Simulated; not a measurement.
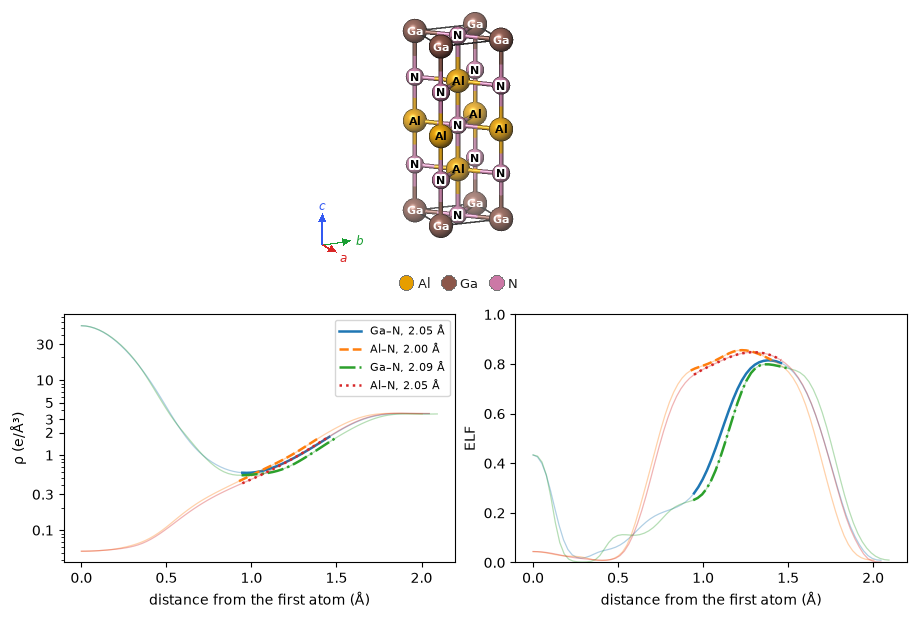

Figure. Al₃GaN₄. Valence pseudo-density and electron localisation function along straight lines between neighbouring atoms. Thin, pale parts lie inside the atomic spheres. The structure is drawn too.

Space group P4/mmm; a cell that goes back to a database of computed crystals (as listed there, or changed since), not necessarily the ambient phase; started from the Ca3CdO4-123 prototype, which need not be the ambient phase.

Computed with DFT, PBEsol, plane waves, PAW.

The density is the valence pseudo-density of a PAW calculation; it isn't the true density close to the nuclei.

**What can be read from the curves?**

Ga–N (2.05 Å): ρ is about 0.59 e/Å³ halfway; the ELF peaks at about 0.80 in the valence shell of N, 0.7 Å from its nucleus, and is about 0.35 at the midpoint.
Al–N (2.00 Å): ρ at the midpoint is about 0.54 e/Å³; the ELF peaks at about 0.85 in the valence shell of N, 0.8 Å from its nucleus, and is about 0.80 at the midpoint.
Ga–N (2.09 Å): ρ at the midpoint is about 0.56 e/Å³; the ELF peaks at about 0.80 in the valence shell of N, 0.7 Å from its nucleus, and is about 0.35 at the midpoint.
Al–N (2.05 Å): ρ is about 0.5 e/Å³ halfway; the ELF peaks at about 0.85 in the valence shell of N, 0.7 Å from its nucleus, and is about 0.80 at the midpoint.

Timing: the PBEsol relaxation behind this (8 atoms in its input) needed 12 s of wall time on 4 threads of Arm Neoverse V2, with a peak memory of 0.43 GiB. Launch command: `dft run input.yaml --threads 4 --pin off --max-ram 4608MiB --backend cpu --events-out ev --progress --plain --runs-dir out`. The host was shared, and the program was a development build.
